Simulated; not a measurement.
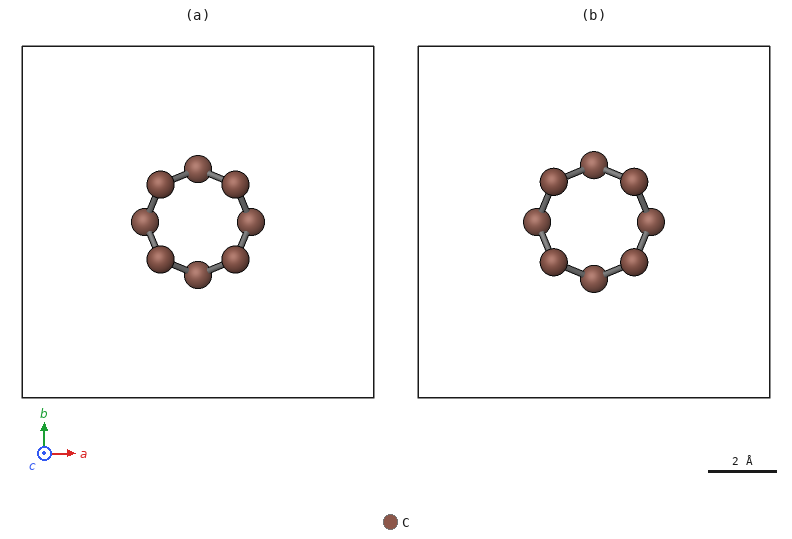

The structure of a wire of composition C before (left) and after (right) a relaxation, at one scale.

Style: ball-and-stick. Shown: the 2 repeat of the cell, with the vacuum cut short, along the c axis.

Case: (4,0) tube.

Theory: DFT PBE, scalar-relativistic, plane waves, PAW. (plane-wave cutoff 420 eV; k-point mesh 1 × 1 × 18; occupations gaussian; smearing width 0.05 eV; no spin polarisation; cell relaxed at fixed a, b, alpha, beta, gamma; force threshold 0.02 eV/Å; at most 45 steps)

Q: Describe what moved and what it gained.

A: The largest moves relative to the layer's centre, 0.12 Å, are those of C atoms. Along the periodic axis the drawn cell goes c 8.544 → 8.432 Å (−1.3 %). Some distances before and after: C–C 1.397 → 1.478 Å, C–C 1.424 → 1.387 Å. Among the angles between lasting bonds that change: C–C–C 105.3° → 107.5°. The energy falls by 2.195 eV per cell of the calculation in 5 accepted moves (6 points after the start). The largest force component goes from 2.2 to 0.0015 eV/Å. The SCF was repeated once at an unchanged geometry on a basis and grid sized afresh for the cell, which shifted the energy by 5.6 meV per cell of the calculation at most.

Limits of the set-up: the k-point mesh may be coarse for a cell with partly filled bands.

Timing: the PBE cell relaxation behind this (16 atoms in its input) took 46 s (wall time) on 4 threads of Arm Neoverse V2, with a peak memory of 1.1 GiB. The command was `dft run input.yaml --threads 4 --pin off --max-ram 11264MiB --backend cpu --events-out ev --progress --plain --runs-dir out`. The host was shared with other jobs. The program was a development build.
